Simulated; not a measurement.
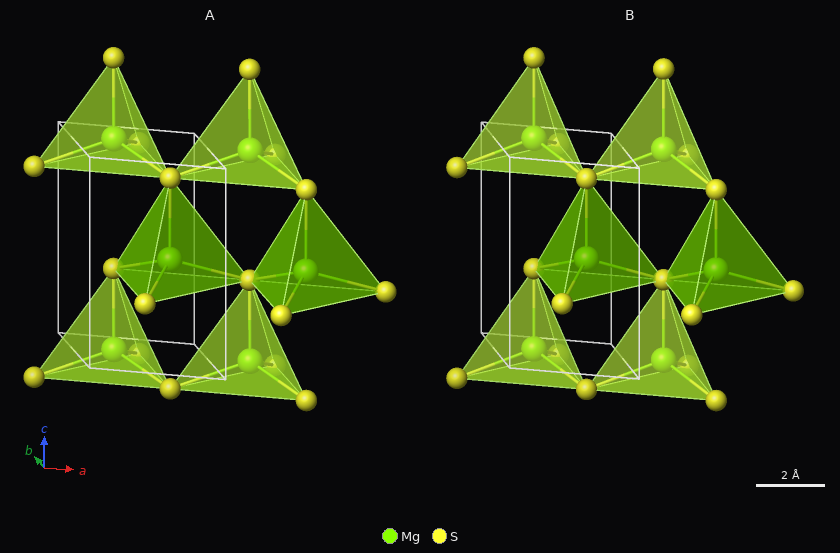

Two geometries of solid MgS (built on the wurtzite type) at its r2SCAN-relaxed geometry: one is the relaxed structure, the other was perturbed away from it. Style: polyhedral. Shown: the cell of the calculation, repeated 2 × 1 × 1 with one cell outlined, slightly off an axis.

The calculation used DFT, r2SCAN, plane waves, PAW. (plane-wave cutoff 500 eV; k-point mesh 12 × 12 × 4; occupations fixed; no spin polarisation)

Which one is perturbed?

Answer. Structure A is the perturbed one. The cell is strained by +5.0 % along a and none across it (volume +5.0 %). The atoms were relaxed with r2SCAN under that strain, and this is a single point on that geometry. Energy change: +15.1 meV per atom. Pressure: 0.0 GPa before, −2.8 GPa after. The principal stresses (compression positive) are −1.9 GPa along c, −2.2 GPa along [1 2 0], −4.2 GPa along a. The forces stay under 0.01 eV/Å. Some distances before and after: Mg–S 2.452 → 2.484 to 2.504 Å. The space group (tolerance 0.01 Å) goes from P6_3mc (No. 186) to Cmc2_1 (No. 36).

Of two timed runs behind this (r2SCAN single point; inputs of 4 atoms), the shorter took 21 s of wall time and the longer 38 s, on 2 threads (processor not recorded). The program was a development build.
